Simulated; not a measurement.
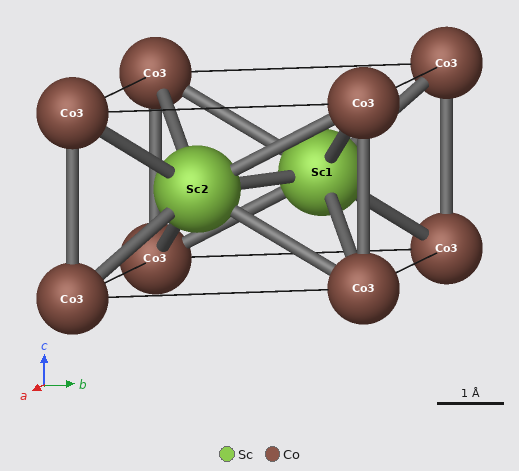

Fig. 1: The input geometry of run A (ball-and-stick view of the cell of the calculation, seen slightly off an axis; atoms are numbered from 1 in the order of the input).

## Mending a geometry relaxation on Sc2Co

System: Sc2Co (P6/mmm, 3 atoms in the cell).
Method of run A: DFT, PBE, plane waves, PAW.

The structure was built on a prototype by a generator; it need not be a known phase. Text and figures count atoms from 1; the logs count them from 0 in places.

## The input, run A
```yaml
crystal:
  lattice:
    - [4.5475965715, 0.0, 0.0]
    - [-2.2737982857, 3.9383341571, 0.0]
    - [0.0, 0.0, 2.8388629463]
  atoms:
    - { symbol: Sc, position: [0.3333333333, 0.6666666667, 0.5] }
    - { symbol: Sc, position: [0.6666666667, 0.3333333333, 0.5] }
    - { symbol: Co, position: [0.0, 0.0, 0.0] }
basis:
  ecutwfc: 420
kpoints:
  mp_grid: { grid: [12, 12, 16] }
hamiltonian:
  xc: pbe
scf:
  occupations: { method: gaussian, width: 0.1 }
  convergence: { dr2_threshold: -1.0e-06 }
  max_iter: 60
output:
  forces: true
  eigenvalues: true
  stress: true
relax:
  adjacent_minimum: "off"
  f_tol: 0.01
  max_steps: 80
  cell: { stress_tol: 0.05 }
```

Command:
```bash
dft run input.yaml --threads 1 --pin off --max-ram 2560MiB --backend cpu --events-out ev --progress --plain --runs-dir out
```

Hardware: 1 thread of Arm Neoverse V2, 24 GiB of memory available, shared host.

## Output (run A)
```
Error: invalid value for `scf.convergence.dr2_threshold`: must be finite and > 0; got -0.000001 eV
```

Q: Diagnose this run and give a change of the input that cures it.

A: A setting was made wrong on purpose: a threshold that can't be met (`scf.convergence.dr2_threshold`). The program refused the input: “invalid value for `scf.convergence.dr2_threshold`: must be finite and > 0; got -0.000001 eV”

A run of the same system that converges differs from this input as follows (lines with − go, lines with + come):
```diff
-  convergence: { dr2_threshold: -1.0e-06 }
-  max_iter: 60
```

## Output, shortened to warnings, some set-up lines, iterations and results (run B)
```
Basis set: ecut = 420 eV, 975 PW (Γ), exchange–correlation on 64×64×40 points (8 copies of the dense FFT grid, shifted against one another)
Symmetry: 24 space group operations
k-points: 171 of 2304
Initial density: superposition of atomic densities (neutral atoms: chi_scale 0, normalization atom), corrected by the library's trained network
[...]
SCF iter   1: F=—  HF=-9397.103747 eV  |F-HF|=—  |Δ(HF+E_count)|=         —  Δρ=8.57e-3  dr2=2.61e-2  ethr=1.77e-3  ⟨swp⟩=3.1  Hψ=13329  notcnv=0
SCF iter   2: F=—  HF=-9397.101997 eV  |F-HF|=—  |Δ(HF+E_count)|=   1.75e-3  Δρ=7.43e-3  dr2=3.21e-2  ethr=6.70e-5  ⟨swp⟩=1.2  Hψ=5529  notcnv=0
SCF iter   3: F=—  HF=-9397.100582 eV  |F-HF|=—  |Δ(HF+E_count)|=   1.41e-3  Δρ=3.85e-3  dr2=7.33e-3  ethr=6.70e-5  ⟨swp⟩=1.0  Hψ=4090  notcnv=0
SCF iter   4: F=—  HF=-9397.100385 eV  |F-HF|=—  |Δ(HF+E_count)|=   1.97e-4  Δρ=7.57e-4  dr2=1.63e-4  ethr=1.88e-5  ⟨swp⟩=1.0  Hψ=4095  notcnv=0
SCF iter   5: F=—  HF=-9397.100389 eV  |F-HF|=—  |Δ(HF+E_count)|=   3.94e-6  Δρ=1.38e-4  dr2=3.54e-6  ethr=4.18e-7  ⟨swp⟩=2.0  Hψ=5173  notcnv=0
[... 25 lines ...]
SCF iter   6: F=-9397.100345 eV  HF=-9397.100345 eV  |F-HF|=3.64e-12  |Δ(HF+E_count)|=    0.00e0  Δρ=1.06e-8  dr2=5.11e-14  ethr=1.00e-12  ⟨swp⟩=1.0  Hψ=4104  notcnv=0
SCF iter   7: F=-9397.100345 eV  HF=-9397.100345 eV  |F-HF|=1.82e-12  |Δ(HF+E_count)|=  1.82e-12  Δρ=4.28e-9  dr2=9.64e-15  ethr=1.00e-12  ⟨swp⟩=1.0  Hψ=4104  notcnv=0
SCF iter   8: F=-9397.100345 eV  HF=-9397.100345 eV  |F-HF|=3.64e-12  |Δ(HF+E_count)|=  1.82e-12  Δρ=1.62e-9  dr2=1.29e-15  ethr=1.00e-12  ⟨swp⟩=1.6  Hψ=9377  notcnv=0
SCF 4 converged in 8 iterations: F = -9397.100345 eV  dr2 = 1.29e-15
relax step   4: F+E_penalty+E_count = -9397.10034480 eV  Δ(F+E_penalty+E_count) = -3.704e-6 eV  max|allowed force component| = 5.551e-17 eV/Å  Δτ_max = 0.0000 Å  P = -0.002 …
basis re-selected at this cell: Δ(F+E_penalty+E_count) = -3.704e-6 eV, ΔP = -0.000 GPa vs the last step (what re-selecting the basis moved, of the pressure what is left beyond the Pulay correction that the steps carried, after the strain that the cell walked since its last selection, with what the …
SCF converged after 8 iterations
Free energy (F): -9397.100345 eV
Harris-Foulkes:  -9397.100345 eV  (|F-HF|=3.64e-12)
Internal energy: -9397.084659 eV  (E = F + TS)
E sigma→0 (E₀):  -9397.092502 eV
Entropy (-TS):   -0.015686 eV (-5.229 meV/atom)
Fermi energy:    13.077694 eV
--- Per-component energies (eV) ---
  E_band       = -579.348738
  E_kinetic    = 979.312260
  E_local      = -5017.984996  (includes V_loc(G=0)·N_el)
  E_nonlocal   = 622.308861
  E_hartree    = 2011.913120
  E_xc         = -368.855765
  E_vxc        = -465.084873  (∫ρ·V_xc dr)
  E_paw        = -3426.722576  (= ΣΔE_a)
  E_vpaw       = -721.726315  (= ΣTr[D̂ρ^β])
  E_aug_tail   = 0.000088  (compensation charges beyond the density's cutoff)
  E_ewald      = -4197.055650
  E_smearing   = -0.015686  (= −TS)
  E_closure    = 0.000000  (closes the sum)
  Σ components = -9397.100345   (vs F -9397.100345, Δ=0.00e0)
--- Forces (eV/Å), atoms counted from 1 ---
  atom   1  Sc     0.00000000     0.00000000     0.00000000
  atom   2  Sc    -0.00000000     0.00000000     0.00000000
  atom   3  Co     0.00000000    -0.00000000     0.00000000
  max |Σ_I F_I| component: 5.55e-17 eV/Å
--- Stress (GPa, compression-positive) ---
       -0.002267      -0.000000       0.000000
       -0.000000      -0.002267       0.000000
        0.000000       0.000000      -0.000896
  P = ⅓ Tr σ = -0.0018 GPa (-0.018 kbar)
--- Relaxed structure (3 steps of the walk, 3 accepted, 1 SCFs on fresh bases) ---
  F+E_penalty+E_count = -9397.10034480 eV   max|allowed force component| = 5.551e-17 eV/Å   (the final SCF, on the basis selected at the relaxed cell)
  cell:  # Å, volume = 50.8521 Å³
    - [4.547194299254466, -2.8865080783781295e-11, 0.0]
    - [-2.2735971496022356, 3.937985779112579, 0.0]
    - [0.0, 0.0, 2.8398200010240586]
  atoms:
    - { symbol: Sc, position: [0.3333333333333333, 0.6666666666666666, 0.49999999999999994] }
    - { symbol: Sc, position: [0.6666666666666666, 0.3333333333333333, 0.49999999999999994] }
[...]
```

## The two runs side by side

```csv
quantity,run A,run B
outcome,refused,converged
free energy per atom (eV),–,−3132.3668
gap on the mesh (eV),–,0.00
pressure (GPa),–,0.00
volume per atom (Å³),–,16.95
largest force (eV/Å),–,0.000
SCF iterations,–,27
irreducible k-points,–,171
```

Notes on run B: The run has no spin polarisation, so a magnetic state may lie lower.
